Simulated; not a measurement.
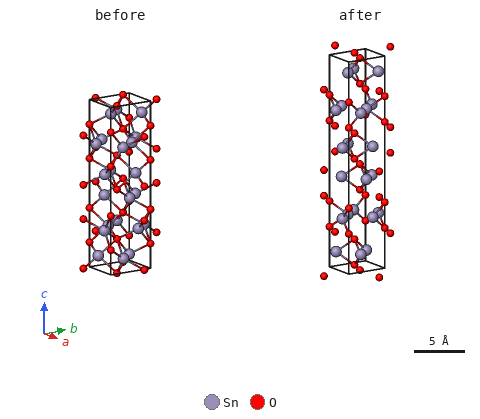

The structure of crystalline Sn3O2 (built on the corundum_167 type) (coarse preliminary run) before (left) and after (right) a relaxation, at one scale.

A ball-and-stick model of the conventional cell (3 times the calculation's cell), seen slightly off an axis. Lengths and directions refer to the drawn axes.

Case: anti-corundum type (R-3c, No. 167).

The calculation used an electronic-structure code, DFT PBE, scalar-relativistic, plane waves, PAW. Settings: plane-wave cutoff 420 eV; k-point mesh 3 × 3 × 3; occupations gaussian; smearing width 0.1 eV; no spin polarisation; cell and atoms relaxed; force threshold 0.04 eV/Å; at most 70 steps.

Question: Describe what moved and what it gained.

Answer: The largest moves relative to the cell, 0.89 Å, are those of O atoms. By element the largest moves are O 0.89 Å, Sn 0.15 Å. The volume changes by +4.4 %, with a = b 6.200 → 5.626 Å (−9.3 %), c 16.927 → 21.458 Å (+26.8 %). Some distances before and after: O–Sn 2.416 → 2.952 Å, O–Sn 2.568 → 2.278 Å. Among the angles between lasting bonds that change: O–Sn–O 84.7° → 69.5°, Sn–O–Sn 79.6° → 90.7°. The space group stays R-3c (No. 167). Over 14 accepted moves (18 points after the start) the energy falls by 198 meV per atom. Largest force component: 0.8 eV/Å at the start, 0.015 eV/Å at the end. Pressure: 4.75 GPa at the start and 0.04 GPa at the end. The line search rejected the trial step at point 14 of the run, counted from 0. At 3 points the geometry stayed and the basis and grid were re-selected for the new cell (energy shift of 19.8 meV per atom at most each time).

Time and hardware: the PBE cell relaxation behind this (10 atoms in its input) took 1.7 min on one thread of Intel Xeon Platinum 8375C (Ice Lake), with a peak memory of 0.56 GiB. The command was `dft run input.yaml --threads 1 --pin off --max-ram 2560MiB --backend cpu --events-out ev --progress --plain --runs-dir out`. The host was shared, and the program was a development build.
